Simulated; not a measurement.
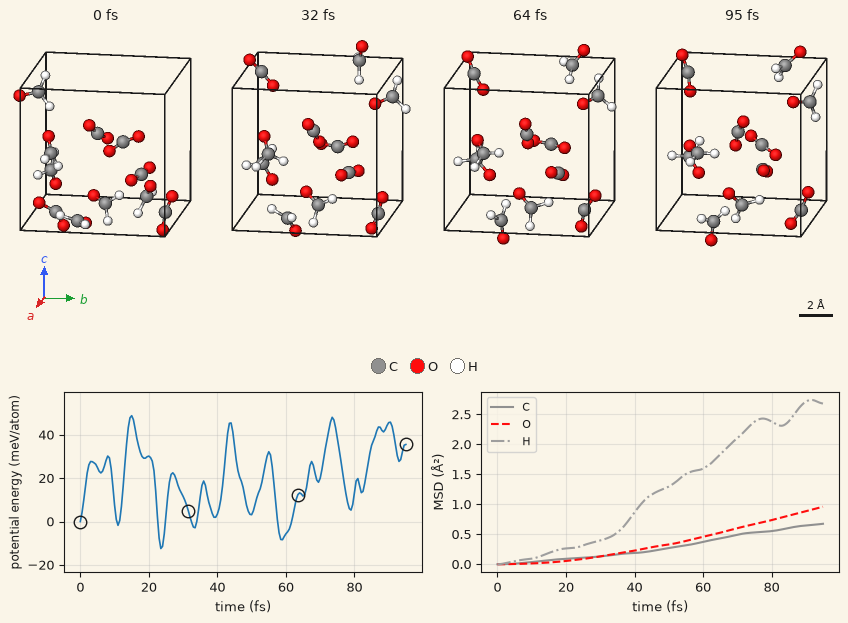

A Born-Oppenheimer molecular dynamics run of a periodic cell with 5 CO2 + 6 H2CO at 0.868 g/cm³, 95 fs long. It starts from the last geometry of an earlier run, with fresh velocities. Frames and the history of the run. Style: ball-and-stick. Shown: the simulation cell, slightly off an axis. Atoms that leave the cell re-enter on the other side.

All numbers below come from an electronic-structure code, DFT PBE-D3(BJ), scalar-relativistic, plane waves, PAW. Settings: plane-wave cutoff 420 eV; k-point mesh 1 × 1 × 1; Fermi-Dirac smearing 0.05 eV; Langevin thermostat (NVT); set temperature 1500 K; time step 0.5 fs; friction 0.02 per fs.

Q: What happens in this trajectory?

A: In the second half of the run the atoms are, in the root-mean-square, this far from where they began (common drift taken out): H 1.43 Å, O 0.79 Å, C 0.69 Å. The heavy atoms stay within a fraction of a molecule's size of their starting places, while the hydrogen atoms travel further, as molecules turn; so short a run doesn't tell a liquid from a solid. The mean temperature in the second half is 1565 K (standard deviation 132 K). The potential energy still changes at the end, so equilibrium isn't shown. The potential energy in the second half lies on average 21.7 meV per atom above the first frame.

Cost: 30 min on 1 thread of Arm Neoverse N1, on a shared host, peak memory 0.65 GiB.
